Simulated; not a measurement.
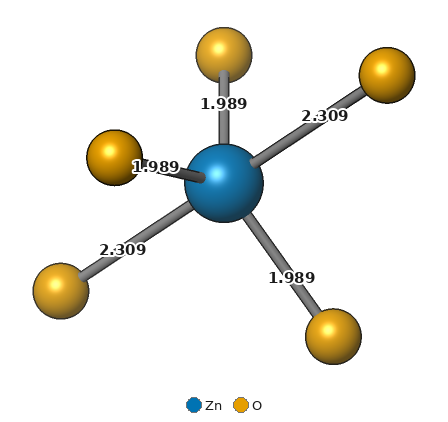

The surroundings of site Zn1 (at 0.333, 0.667, 0.250) in ZnO (P6_3/mmc, No. 194), with bond lengths in Å.

Source of the atomic positions: the end point of a relaxation with DFT, PBE, plane waves, PAW; the starting structure was generated, so it need not be a known form of this composition.

```
CELL_PARAMETERS angstrom
3.44432 0.00000 0.00000
-1.72216 2.98286 0.00000
0.00000 0.00000 4.61802
ATOMIC_POSITIONS crystal
Zn 0.33333 0.66667 0.25000
Zn 0.66667 0.33333 0.75000
O 0.66667 0.33333 0.25000
O 0.33333 0.66667 0.75000
```

Bond valence s = exp((R0 − d)/b), R0 fitted to published crystal structures with b = 0.37 Å; R0 in Å: Zn2+–O 1.689.

**Calculate the bond-valence sum of Zn1 from the bonds drawn.**

3 × 0.444 + 2 × 0.187 = 1.71 v.u., against a formal valence of 2: underbonded (bonds long for this ion) by 0.29.

**And over the whole structure?**

```
site              x, y, z  formal valence  bond-valence sum  difference
 Zn1  0.333, 0.667, 0.250              +2              1.73       -0.27
  O1  0.667, 0.333, 0.250              −2              1.73       -0.27
```

These sums include all anions within 5 Å. The global instability index (root mean square of the differences over all atoms) is 0.27 v.u.: above 0.2, which by the usual rule of thumb marks a strained structure, or a parameter that doesn't suit the bond. Cells relaxed with PBE tend to have slightly long bonds, which would lower such sums; a cell held at other lengths needn't follow.

The PBE relaxation behind this (4 atoms in its input) needed 2.7 min (wall time) on 2 threads (processor not recorded). Launch command: `dft run input.yaml --threads 2 --pin off --max-ram 2211MiB --backend cpu --events-out ev --progress --plain --runs-dir out`. The program was a development build.
